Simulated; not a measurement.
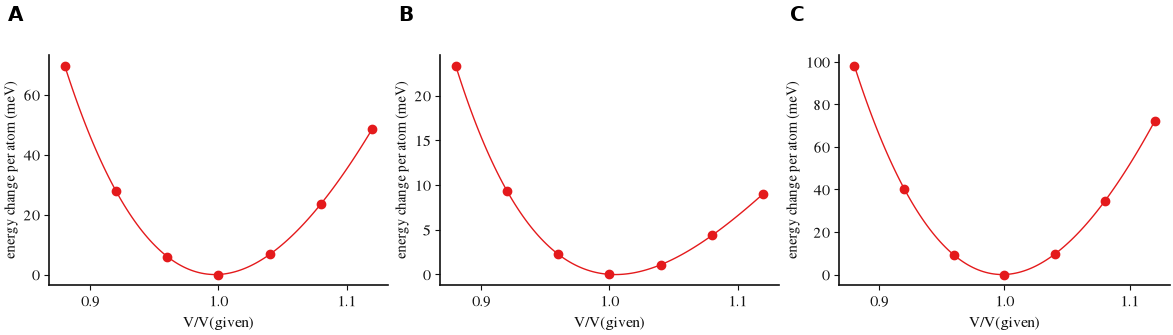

Each panel shows the energy change per atom against V/V(given) for one of these solids: Cd, P6/mmm (No. 191), 28.5 Å³/atom; Se, P6_3/mmc (No. 194), 24.8 Å³/atom; Ti, P6_3/mmc (No. 194), 17.9 Å³/atom.

Calculation: plane-wave DFT, scalar-relativistic PAW made under PBE with cores redone for the functional, no dispersion; the given relaxed cell is scaled uniformly, energy at zero smearing counts from the unscaled cell, pressure at the given Fermi-Dirac smearing is positive in compression. Level: BLYP, no spin polarisation.

Match the panels to the solids.

A is Se (energy change per atom from 0.00 meV to 69.74 meV, V0 24.69 Å³/atom, B0 51.8 GPa); B is Cd (energy change per atom from 0.00 meV to 23.34 meV, V0 28.62 Å³/atom, B0 11.1 GPa); C is Ti (energy change per atom from 0.00 meV to 98.19 meV, V0 17.87 Å³/atom, B0 104 GPa).

Run times: 21 timed runs behind this (BLYP equation of state; inputs of 2 to 4 atoms) took 1.8 to 11 s of wall time each (median 4 s), on 2 threads of various AMD EPYC, Arm Neoverse and Intel Xeon processors. The hosts were shared with other jobs. The program was a development build.
